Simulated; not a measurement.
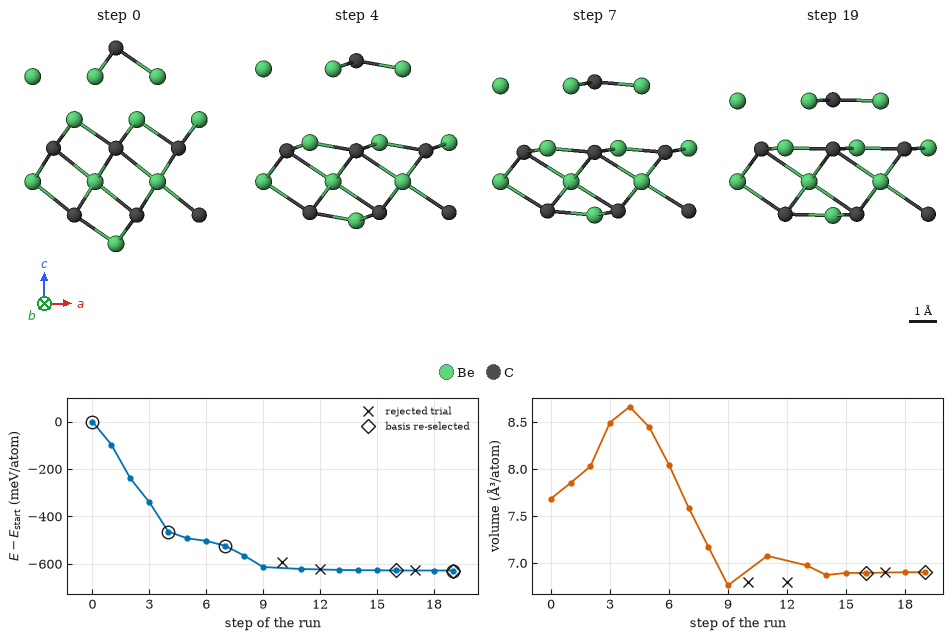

Frames of a relaxation of crystalline Be3C2 (built on the tetradymite_166 type) (coarse preliminary run), marked on the history of the run. The picture is a ball-and-stick view of the atoms within 4.2 Å of the atom that moves most (axes of the conventional cell (3 times the calculation's cell)), seen along the b axis. Lengths and directions refer to the drawn axes.

Case: tetradymite type (R-3m, No. 166).

Method: DFT r2SCAN, scalar-relativistic, plane waves, PAW. (plane-wave cutoff 500 eV; k-point mesh 6 × 6 × 6; occupations gaussian; smearing width 0.1 eV; no spin polarisation; cell and atoms relaxed; force threshold 0.04 eV/Å; at most 70 steps)

> What happens along the run?

The largest moves relative to the cell, 0.36 Å, are those of C atoms. Largest moves by element: C 0.36 Å, Be 0.32 Å. The volume changes by −10.2 %, with a = b 2.675 → 3.064 Å (+14.5 %), c 18.601 → 12.737 Å (−31.5 %). Some distances before and after: C–C 3.720 → 1.829 Å, Be–C 1.981 → 2.142 Å, Be–C 1.875 → 1.769 Å. Bond angles that change, for instance: Be–C–Be 91.0° → 119.9°, C–Be–C 91.0° → 119.9°, Be–C–Be 175.8° → 147.1°. The space group stays R-3m (No. 166). After 14 accepted moves (19 points after the start) the energy has fallen by 628 meV per atom. Largest force component: 2.7 eV/Å at the start, 0.0017 eV/Å at the end. The pressure goes from −2.63 to 0.04 GPa. The line search rejected the trial steps at points 10, 12, 17 of the run, counted from 0. At 2 points the geometry stayed and the basis and grid were re-selected for the new cell (energy shift of 1.0 meV per atom at most each time). The run took 59 s on 1 thread of Arm Neoverse V2 (shared host), peak memory 0.39 GiB. Energy changes below include the shifts from bases selected anew. From step 0 to 4: Be atoms move most (0.64 Å), volume +12.7 %, energy −464 meV per atom. From step 4 to 7: C atoms move most (0.11 Å), volume −12.4 %, energy −60.2 meV per atom. From step 7 to 19: C atoms move most (0.24 Å), volume −9.0 %, energy −104 meV per atom.
